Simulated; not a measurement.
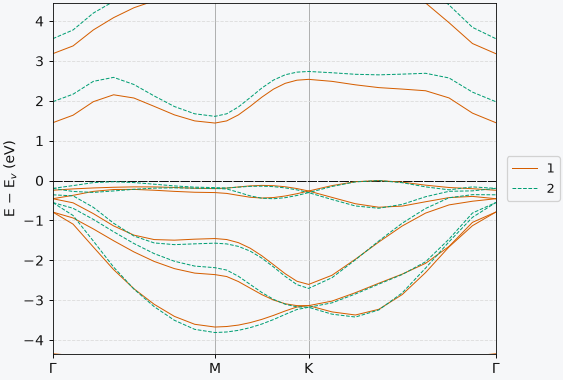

Band structures of SnS2 (slab), 3 atoms in the cell, in two conditions, on a common k axis. Each is counted from its own valence-band top. Method: DFT PBE+D3(BJ), scalar-relativistic, plane waves, PAW, no spin polarisation.

Which set of bands belongs to which condition: +4 % biaxial strain or +7 % biaxial strain?

1: +7 % biaxial strain; 2: +4 % biaxial strain. With +7 % biaxial strain the gap along the path is 1.44 eV, indirect; with +4 % biaxial strain the gap along the path is 1.61 eV, indirect.

Of two timed runs behind this (PBE+D3(BJ) relaxation; inputs of 3 atoms), the shorter took 39 s of wall time and the longer 46 s, on one thread of Arm Neoverse V2. The hosts were shared with other jobs. The program was a development build.
